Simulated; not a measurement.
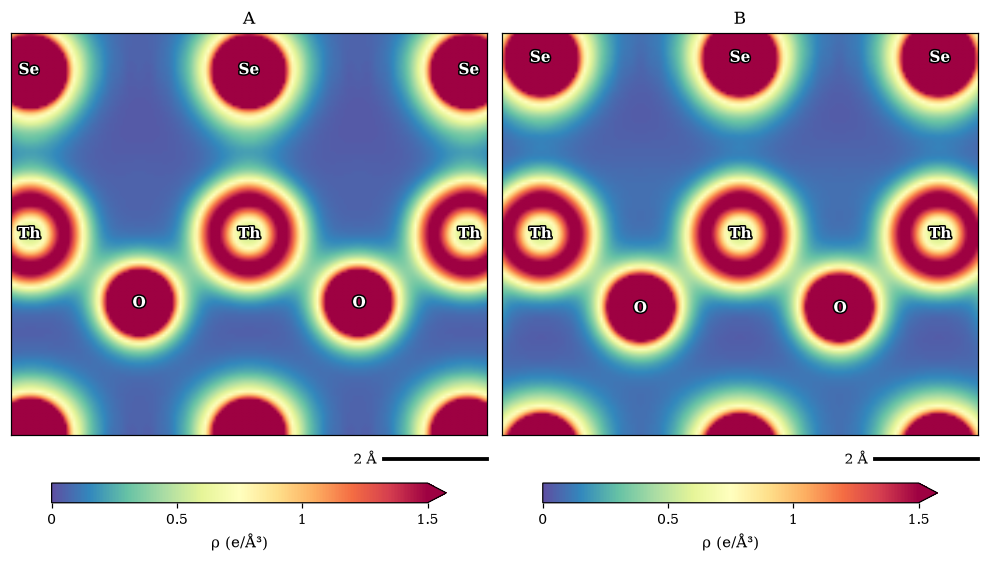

ThSeO. The valence charge density (pseudo) of two cells that differ in size and shape, on the (010) plane of each (indices in the axes of the calculation cell), at one length scale and on one colour scale; one has 19.3 and the other 21.8 Å³ an atom.

Method: DFT PBEsol, scalar-relativistic, plane waves, PAW.

### Which is the denser cell? Describe the effect of the change.

Panel B is the smaller cell, by 11 % in volume. From the larger cell to the smaller, one Th–Se contact goes from 3.19 to 3.43 Å, and the density at its midpoint from 0.21 to 0.14 e/Å³, the ELF there from 0.35 to 0.15; Th–O goes from 2.53 to 2.42 Å, and the density at its midpoint from 0.43 to 0.53 e/Å³; the pressure goes from −17 to −3.3 GPa; the Kohn–Sham gap goes from 1.0 eV to 0.56 eV.

Cost: of two timed runs behind this (PBEsol single point; inputs of 6 atoms), the shorter took 11 s of wall time and the longer 12 s, on 4 threads of Arm Neoverse V1. The hosts were shared, so the times are rough. The program was a development build.
